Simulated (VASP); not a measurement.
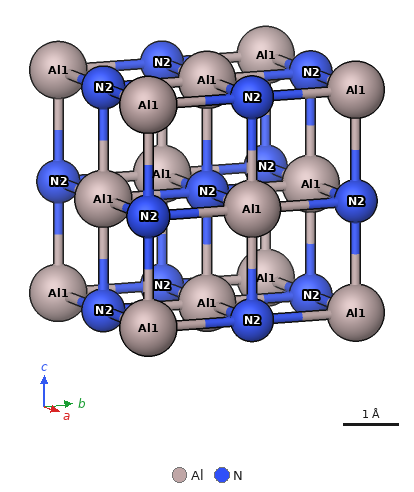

*The structure (ball-and-stick view of the cell 4 times as large as that of the calculation, set on its symmetry axes, seen slightly off an axis; atoms are numbered from 1 in the order of the input). An atom can appear more than once, as a periodic image.*

# AlN: band-structure calculation

AlN (2 atoms in the cell), computed with DFT, PBE, plane waves, PAW (VASP 6.6.1).

The structure was built on a prototype by a generator. The geometry comes from this level: r2SCAN (a point of a series of strains). It belongs to a series of runs on one base structure; here: hydrostatic strain +2.0%.

## INCAR
```
ENCUT = 520.000000
SIGMA = 0.020000
EDIFF = 1.00e-07
GGA = PE
PREC = Accurate
IBRION = -1
ISIF = 2
ISMEAR = -1
NBANDS = 11
NELM = 120
NSW = 0
LASPH = .TRUE.
LCHARG = .TRUE.
LELF = .TRUE.
LWAVE = .FALSE.
LREAL = .FALSE.
```

## KPOINTS
```
KPOINTS created by Atomic Simulation Environment
0
Gamma
10 10 10
0 0 0
```

## KPOINTS_OPT
```
special points
7
Reciprocal
0.0000000000 0.0000000000 0.0000000000 1
0.5000000000 0.0000000000 0.5000000000 1
0.6250000000 0.2500000000 0.6250000000 1
0.3750000000 0.3750000000 0.7500000000 1
0.5000000000 0.5000000000 0.5000000000 1
0.5000000000 0.2500000000 0.7500000000 1
0.0000000000 0.5000000000 0.5000000000 1
```

## POSCAR
```
Al N
 1.0000000000000000
     0.0000000000000000    2.0592458212000002    2.0592458212000002
     2.0592458212000002    0.0000000000000000    2.0592458212000002
     2.0592458212000002    2.0592458212000002    0.0000000000000000
 Al  N
   1   1
Cartesian
  0.0000000000000000  0.0000000000000000  0.0000000000000000
  2.0592458211999998  2.0592458211999998  2.0592458211999998
```

Hardware: 1 CPU thread, shared host.

Launch command:
```bash
mpirun -np 1 vasp_std
```

## OSZICAR
```
N       E                     dE             d eps       ncg     rms          rms(c)
DAV:   1     0.109407767790E+02    0.10941E+02   -0.38993E+03  1074   0.612E+02
DAV:   2    -0.154155698455E+02   -0.26356E+02   -0.25146E+02  1248   0.141E+02
DAV:   3    -0.162263797191E+02   -0.81081E+00   -0.80944E+00  1245   0.225E+01
DAV:   4    -0.162298827188E+02   -0.35030E-02   -0.35029E-02  1157   0.158E+00
DAV:   5    -0.162299144657E+02   -0.31747E-04   -0.31747E-04  1228   0.147E-01    0.740E+00
DAV:   6    -0.145459471488E+02    0.16840E+01   -0.77892E+00  1130   0.144E+01    0.258E+00
DAV:   7    -0.145359800287E+02    0.99671E-02   -0.15150E-01  1133   0.296E+00    0.172E+00
DAV:   8    -0.145296818161E+02    0.62982E-02   -0.16949E-02  1085   0.114E+00    0.329E-01
DAV:   9    -0.145293211300E+02    0.36069E-03   -0.15545E-03  1187   0.230E-01    0.146E-01
DAV:  10    -0.145293844366E+02   -0.63307E-04   -0.13509E-04  1138   0.871E-02    0.363E-02
DAV:  11    -0.145293797891E+02    0.46475E-05   -0.14045E-05  1217   0.208E-02    0.785E-03
DAV:  12    -0.145293794254E+02    0.36374E-06   -0.57810E-07  1124   0.632E-03    0.115E-03
DAV:  13    -0.145293793785E+02    0.46884E-07   -0.71079E-09   592   0.611E-04
   1 F= -.14529379E+02 E0= -.14529379E+02  d E =-.373489E-13
       N       E                     dE             ncg
DAV:   1     0.774579564809E+03   -0.21656E+04      162
DAV:   2     0.613778955371E+03   -0.16080E+03      186
DAV:   3     0.608551921355E+03   -0.52270E+01      192
DAV:   4     0.608538379842E+03   -0.13542E-01      178
DAV:   5     0.608538240389E+03   -0.13945E-03      184
DAV:   6     0.608538238510E+03   -0.18786E-05      175
DAV:   7     0.608538238483E+03   -0.27330E-07      184
```

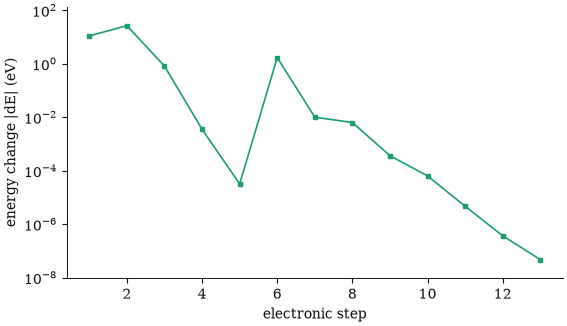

*Convergence of the self-consistent field: energy change |dE| against the electronic step.*

It takes 13 electronic steps. The density is held fixed in the first few steps, and dE rises again when its update begins.

## Parts of OUTCAR
```
k-points           NKPTS =     47   k-points in BZ     NKDIM =     47   number of bands    NBANDS=     11

   NELECT =       8.0000    total number of electrons

   dimension x,y,z NGX =    24 NGY =   24 NGZ =   24
   dimension x,y,z NGXF=    48 NGYF=   48 NGZF=   48

  energy-cutoff  :      520.00
  volume of cell :       17.46
      direct lattice vectors                 reciprocal lattice vectors
     0.000000000  2.059245821  2.059245821    -0.242807340  0.242807340  0.242807340
     2.059245821  0.000000000  2.059245821     0.242807340 -0.242807340  0.242807340
     2.059245821  2.059245821  0.000000000     0.242807340  0.242807340 -0.242807340

 k-points in reciprocal lattice and weights: KPOINTS created by Atomic Simulation Env
   0.00000000  0.00000000  0.00000000       0.001
   0.10000000  0.00000000  0.00000000       0.008
   0.20000000  0.00000000  0.00000000       0.008
   0.30000000  0.00000000  0.00000000       0.008
   0.40000000  0.00000000  0.00000000       0.008
   0.50000000  0.00000000  0.00000000       0.004
   0.10000000  0.10000000  0.00000000       0.006
   0.20000000  0.10000000  0.00000000       0.024
   0.30000000  0.10000000  0.00000000       0.024
   0.40000000  0.10000000  0.00000000       0.024
   0.50000000  0.10000000  0.00000000       0.024
  -0.40000000  0.10000000  0.00000000       0.024
  -0.30000000  0.10000000  0.00000000       0.024
  -0.20000000  0.10000000  0.00000000       0.024
  -0.10000000  0.10000000  0.00000000       0.012
   0.20000000  0.20000000  0.00000000       0.006
   0.30000000  0.20000000  0.00000000       0.024
   0.40000000  0.20000000  0.00000000       0.024
   0.50000000  0.20000000  0.00000000       0.024
  -0.40000000  0.20000000  0.00000000       0.024
  -0.30000000  0.20000000  0.00000000       0.024
  -0.20000000  0.20000000  0.00000000       0.012
   0.30000000  0.30000000  0.00000000       0.006
   0.40000000  0.30000000  0.00000000       0.024
   0.50000000  0.30000000  0.00000000       0.024
  -0.40000000  0.30000000  0.00000000       0.024
  -0.30000000  0.30000000  0.00000000       0.012
   0.40000000  0.40000000  0.00000000       0.006
   0.50000000  0.40000000  0.00000000       0.024
  -0.40000000  0.40000000  0.00000000       0.012
   0.50000000  0.50000000  0.00000000       0.003
   0.30000000  0.20000000  0.10000000       0.024
   0.40000000  0.20000000  0.10000000       0.048
   0.50000000  0.20000000  0.10000000       0.048
  -0.40000000  0.20000000  0.10000000       0.024
   0.40000000  0.30000000  0.10000000       0.024
   0.50000000  0.30000000  0.10000000       0.048
  -0.40000000  0.30000000  0.10000000       0.048
  -0.30000000  0.30000000  0.10000000       0.048
  -0.20000000  0.30000000  0.10000000       0.024
   0.50000000  0.40000000  0.10000000       0.024
  -0.40000000  0.40000000  0.10000000       0.048
  -0.30000000  0.40000000  0.10000000       0.024
  -0.40000000  0.50000000  0.10000000       0.012
  -0.40000000  0.40000000  0.20000000       0.024
  -0.30000000  0.40000000  0.20000000       0.024
  -0.30000000  0.50000000  0.20000000       0.012

 E-fermi :   9.7664

 k-point     1 :       0.0000    0.0000    0.0000
  band No.  band energies     occupation
      1      -7.7989      2.00000
      2       9.2624      2.00000
      3       9.2624      2.00000
      4       9.2624      2.00000
      5      14.1651      0.00000
      6      21.2491      0.00000
      7      21.2491      0.00000
      8      21.2491      0.00000
      9      26.2432      0.00000
     10      26.6471      0.00000
     11      26.6471      0.00000

 k-point     2 :       0.1000    0.0000    0.0000
  band No.  band energies     occupation
      1      -7.6048      2.00000
      2       8.2440      2.00000
      3       9.1519      2.00000
      4       9.1519      2.00000
      5      14.8320      0.00000
      6      20.3402      0.00000
      7      21.5167      0.00000
      8      21.5167      0.00000
      9      24.9149      0.00000
     10      24.9149      0.00000
     11      26.7485      0.00000

 k-point     3 :       0.2000    0.0000    0.0000
  band No.  band energies     occupation
      1      -7.0404      2.00000
      2       6.1670      2.00000
      3       8.8831      2.00000
      4       8.8831      2.00000
      5      15.6076      0.00000
      6      19.7003      0.00000
      7      21.5581      0.00000
      8      21.5581      0.00000
      9      24.4220      0.00000
     10      24.4220      0.00000
     11      26.0407      0.00000

 k-point     4 :       0.3000    0.0000    0.0000
  band No.  band energies     occupation
      1      -6.1801      2.00000
      2       3.9446      2.00000
      3       8.5843      2.00000
      4       8.5843      2.00000
      5      15.5122      0.00000
      6      20.4041      0.00000
      7      20.7411      0.00000
      8      20.7411      0.00000
      9      25.2819      0.00000
     10      25.9200      0.00000
     11      25.9200      0.00000

 k-point     5 :       0.4000    0.0000    0.0000
  band No.  band energies     occupation
      1      -5.2362      2.00000
      2       2.0981      2.00000
      3       8.3642      2.00000
      4       8.3642      2.00000
      5      15.1840      0.00000
      6      20.0610      0.00000
      7      20.0610      0.00000
      8      21.3668      0.00000
      9      24.8542      0.00000
     10      28.0587      0.00000
     11      28.0587      0.00000

 [... the levels of 41 k-points are left out ...]

 k-point    47 :      -0.3000    0.5000    0.2000
  band No.  band energies     occupation
      1      -3.7209      2.00000
      2       3.2951      2.00000
      3       4.5081      2.00000
      4       5.5823      2.00000
      5      16.3002      0.00000
      6      18.3634      0.00000
      7      20.8020      0.00000
      8      21.4382      0.00000
      9      26.8859      0.00000
     10      29.0751      0.00000
     11      33.3647      0.00000

  Total       -0.9245230     -0.9245230     -0.9245230     -0.0000000      0.0000000     -0.0000000
  in kB      -84.8152046    -84.8152046    -84.8152046     -0.0000000      0.0000000     -0.0000000
  external PRESSURE =     -84.8152046 kB  Pullay stress =       0.0000000 kB

 POSITION                                       TOTAL-FORCE (eV/Angst)
 -----------------------------------------------------------------------------------
      0.00000      0.00000      0.00000         0.000000     -0.000000      0.000000
      2.05925      2.05925      2.05925        -0.000000      0.000000     -0.000000
 -----------------------------------------------------------------------------------
    total drift:                               -0.000000     -0.000000      0.000000

  FREE ENERGIE OF THE ION-ELECTRON SYSTEM (eV)
  ---------------------------------------------------
  free  energy   TOTEN  =       -14.5293793785 eV

  energy  without entropy=      -14.5293793785  energy(sigma->0) =      -14.52937938
```

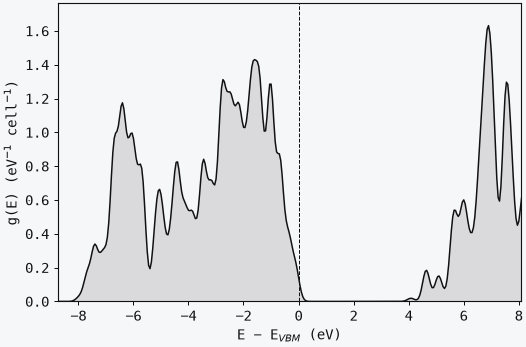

*Density of states (the curve is built from the levels of the k mesh with Gaussians 0.3 eV wide, which also blur the band edges), with energies from the valence-band top.*

There is a gap of 4.09 eV on the k-point mesh. Small ripples come from the finite k-point mesh.

## Results in brief

- outcome: converged
- space group (tolerance 0.01 Å): Fm-3m (225)
- electrons treated: 8
- free energy: −14.5294 eV
- Fermi energy: 9.766 eV
- band gap: 4.09 eV
- pressure: −8.48 GPa
- largest force (length of the vector): under 0.001 eV/Å
- wall time: 5.7 s
- peak memory: 0.13 GiB

## Remarks

The cell is under a tension of 8.5 GPa at this level, so it is not at its volume of zero pressure.

Hardware: one MPI rank of Intel Xeon Platinum 8488C. The machine was shared with other jobs.
